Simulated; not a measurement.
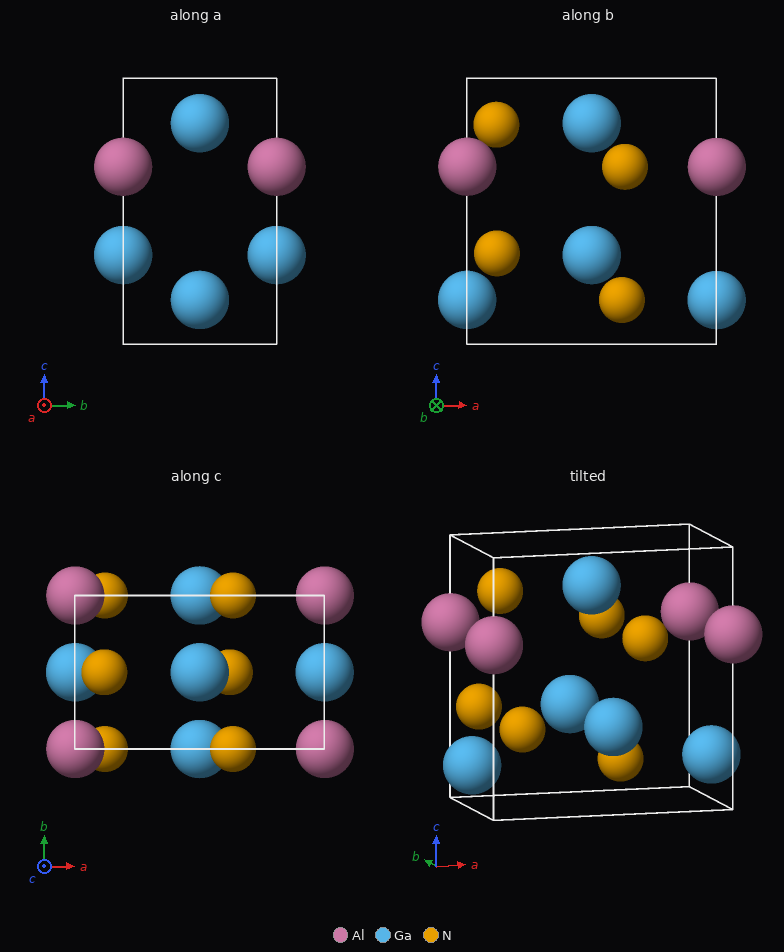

The structure above is drawn in spheres-only style and viewed along the a axis, along the b axis, along the c axis and slightly off an axis. The wireframe shows the conventional unit cell.

Lattice parameters: a = 5.1935 Å, b = 3.1954 Å, c = 5.5320 Å, α = 90.000°, β = 90.042°, γ = 90.000°.

Put the structure into a CIF with its space group and independent sites, with free fractional coordinates to two decimals.

Answer.
```cif
data_structure
_symmetry_space_group_name_H-M 'P m'
_symmetry_Int_Tables_number 6
_cell_length_a 5.1935
_cell_length_b 3.1954
_cell_length_c 5.5320
_cell_angle_alpha 90.000
_cell_angle_beta 90.042
_cell_angle_gamma 90.000
_cell_volume 91.80
loop_
_atom_site_label
_atom_site_type_symbol
_atom_site_symmetry_multiplicity
_atom_site_Wyckoff_symbol
_atom_site_fract_x
_atom_site_fract_y
_atom_site_fract_z
_atom_site_occupancy
Al1 Al 1 a 0.00 0.00 0.67 1
Ga1 Ga 1 b 0.00 0.50 0.17 1
Ga2 Ga 1 b 0.50 0.50 0.83 1
Ga3 Ga 1 a 0.50 0.00 0.34 1
N1 N 1 a 0.63 0.00 0.67 1
N2 N 1 b 0.62 0.50 0.17 1
N3 N 1 b 0.12 0.50 0.83 1
N4 N 1 a 0.12 0.00 0.34 1
```

Provenance: a structure type filled with these elements by a generator (whether the compound takes this form wasn't checked). It is drawn as it came out of a relaxation with DFT, PBE, plane waves, PAW.

Timing: the PBE relaxation behind this (8 atoms in its input) needed 78 s of wall time on 2 threads of AMD EPYC 7R13 (Zen 3), with a peak memory of 0.64 GiB. Launch command: `dft run input.yaml --threads 2 --pin off --max-ram 29491MiB --backend cpu --events-out ev --progress --plain --runs-dir out`. The host was shared with other jobs. The program was a development build.
